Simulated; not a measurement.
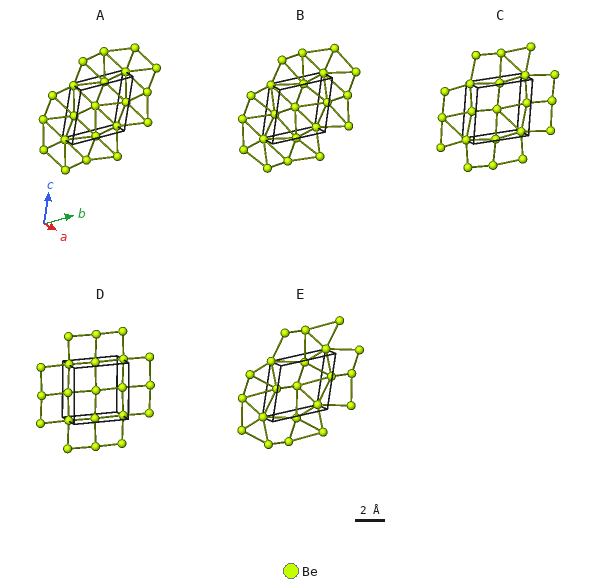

5 geometries from one relaxation of a crystal of Be (a generated structure, set up in P1) (coarse preliminary run), in shuffled order. The picture is a ball-and-stick view of the cell of the calculation, seen slightly off an axis.

Level of theory: DFT PBE, scalar-relativistic, plane waves, PAW. Set-up: plane-wave cutoff 420 eV; k-point mesh 8 × 6 × 6; occupations gaussian; smearing width 0.2 eV; no spin polarisation; cell and atoms relaxed; force threshold 0.025 eV/Å; at most 60 steps.

Order the frames from highest to lowest energy.

Answer. D, C, E, B, A. They are steps 0, 2, 4, 6, 12, at +870 meV per atom, +732 meV per atom, +460 meV per atom, +70.7 meV per atom relative to the last. The energy falls by 870 meV per atom in 11 accepted moves (12 points after the start). Largest force component: 1.1 eV/Å at the start, 0.0015 eV/Å at the end. Pressure: 1.96 GPa at the start and 0.00 GPa at the end. The SCF was repeated once at an unchanged geometry on a basis and grid sized afresh for the cell, which shifted the energy by less than 0.05 meV per atom at most. A Be atom moves most relative to the cell: 0.58 Å along −a. The drawn cell changes as follows: a 2.650 → 2.218 Å (−16.3 %), b 3.999 → 3.891 Å (−2.7 %), c 4.020 → 3.891 Å (−3.2 %), α 88.3° → 69.8°, β 88.7° → 90.0°, γ 90.3° → 90.0°; the volume changes by −26.0 %. Near-neighbour distances that change, for instance: Be–Be 3.407 → 2.239 Å, Be–Be 3.335 → 2.239 Å, Be–Be 3.307 → 2.240 Å, Be–Be 3.253 → 2.239 Å. New near contacts form: Be–Be (3.21 → 2.24 Å), Be–Be (3.23 → 2.24 Å), Be–Be (3.25 → 2.24 Å), Be–Be (3.31 → 2.24 Å). Among the angles between lasting bonds that change: Be–Be–Be 177.7° → 120.6°, Be–Be–Be 176.4° → 120.6°, Be–Be–Be 175.4° → 120.6°. The space group (tolerance 0.01 Å) goes from P1 (No. 1) to I4/mmm (No. 139). The run took 84 s on 1 thread of Arm Neoverse V2, on a shared host, peak memory 0.38 GiB.
